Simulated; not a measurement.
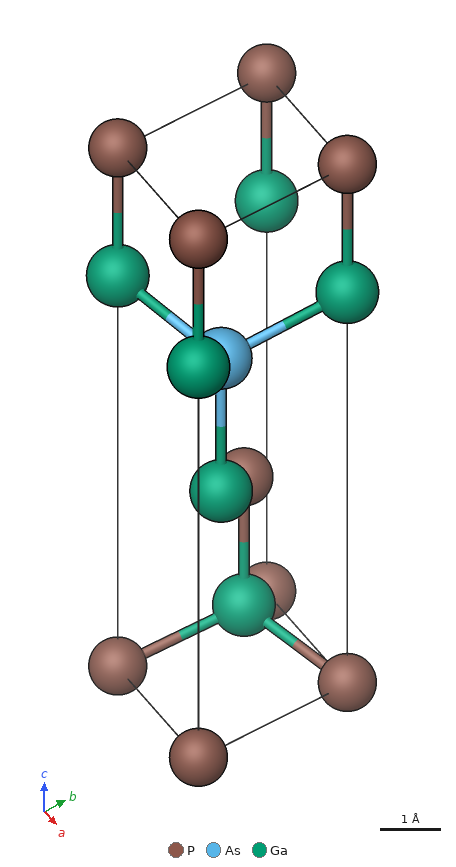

Ball-and-stick representation of a periodic structure, projected from a general direction. Lines trace the edges of the conventional unit cell.

Ga3AsP2, space group P3m1 (No. 156), a = 3.91 Å, b = 3.91 Å, c = 9.56 Å, α = 90.00°, β = 90.00°, γ = 120.00°.

Computational set-up: difference of finished runs, DFT, HSE06, plane waves, PAW, E_cut = 420 eV.

Predict the gap.

A semiconductor at this level, with a gap of 2.06 eV.

The cell started as a structure type filled with these elements by a generator (whether the compound takes this form wasn't checked). Earlier steps of the study may have refined or changed the cell and positions. It went into a calculation with the program.
